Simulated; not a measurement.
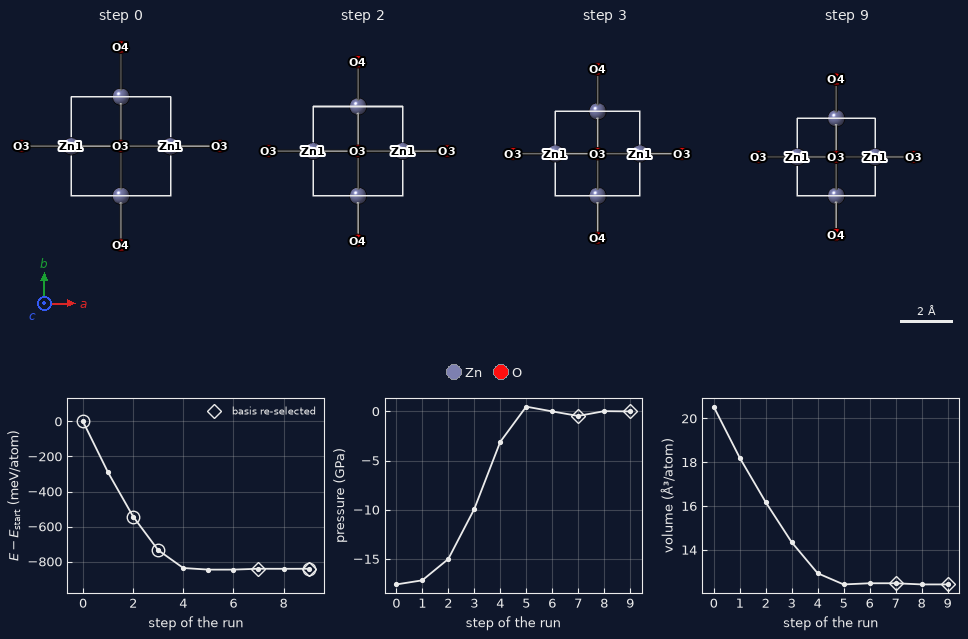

Frames of a relaxation of crystalline ZnO (a generated structure, set up in P4_2/mmc) (coarse preliminary run), marked on the history of the run. The picture is a ball-and-stick view of the cell of the calculation, seen along the c axis.

Computed with an electronic-structure code, DFT PBE, scalar-relativistic, plane waves, PAW.

Input
```yaml
crystal:
  lattice:
    - [3.87303079, 0.0, 0.0]
    - [0.0, 3.87303079, 0.0]
    - [0.0, 0.0, 5.47729267]
  atoms:
    - { symbol: Zn, position: [0.0, 0.5, 0.0] }
    - { symbol: Zn, position: [0.5, 0.0, 0.5] }
    - { symbol: O, position: [0.5, 0.5, 0.25] }
    - { symbol: O, position: [0.5, 0.5, 0.75] }
basis:
  ecutwfc: 420
kpoints:
  mp_grid: { grid: [4, 4, 4] }
hamiltonian:
  xc: pbe
scf:
  occupations: { method: gaussian, width: 0.1 }
  lower_state_search: "off"
output:
  forces: true
  stress: true
  eigenvalues: true
relax:
  adjacent_minimum: "off"
  f_tol: 0.04
  max_steps: 70
  cell: { stress_tol: 0.4 }
```

Command:
```bash
dft run input.yaml --threads 1 --pin off --max-ram 2048MiB --backend cpu --events-out ev --progress --plain --runs-dir out
```

### Describe the path.

The atoms keep their places relative to the cell (all moves are under 0.005 Å). The volume changes by −39.5 %, with a = b 3.873 → 3.033 Å (−21.7 %), c 5.477 → 5.400 Å (−1.4 %). Among the contacts that change: Zn1–O3 2.372 → 2.030 Å. Bond angles that change, for instance: O3–Zn1–O4 70.5° → 83.3°, O3–Zn1–O3 109.5° → 96.7°, Zn1–O3–Zn1 109.5° → 96.7°. The space group stays P4_2/mmc (No. 131). After 7 accepted moves (9 points after the start) the energy has fallen by 841 meV per atom. All forces vanish by symmetry, so only the cell relaxes. The pressure goes from −17.58 to −0.01 GPa. At 2 points the geometry stayed and the basis and grid were re-selected for the new cell (energy shift of 4.9 meV per atom at most each time). The run took 21 s on 1 thread of Arm Neoverse V2, on a shared host, peak memory 0.34 GiB. Energy changes below include the shifts from bases selected anew. From step 0 to 2: volume −21.2 %, energy −543 meV per atom. From step 2 to 3: volume −11.3 %, energy −192 meV per atom. From step 3 to 9: volume −13.4 %, energy −106 meV per atom.

Limits of the set-up: the k-point mesh may be coarse for a cell with partly filled bands.
